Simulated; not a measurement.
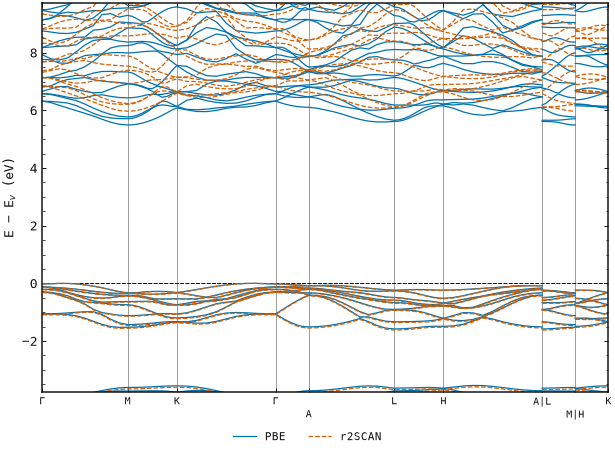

Band structures of LiAlH$_{4}$, space group P3_121, 18 atoms in the cell, by two methods on the same cell. Each is counted from its own valence-band top.

What changes from one method to the other?

PBE gives a gap of 5.49 eV along the path and r2SCAN gives a gap of 5.97 eV along the path. Over the top 3 filled bands the two differ by 0.01 eV on average.

Settings. PBE: DFT PBE, scalar-relativistic, plane waves, PAW, no spin polarisation, 6×6×2 k mesh, 420 eV cutoff, Gaussian smearing of 0.02 eV. r2SCAN: DFT r2SCAN, scalar-relativistic, plane waves, PAW, no spin polarisation, 6×6×2 k mesh, 500 eV cutoff, Gaussian smearing of 0.02 eV.

The structure is an invented one, so it need not be a known or stable phase.

Wall time of the runs with 18 atoms in the input: PBE single point, 2.3 min; r2SCAN single point, 3.9 min. They ran on one thread of Arm Neoverse V1. Each time covers all that its run computed. The hosts were shared, and the program was a development build.
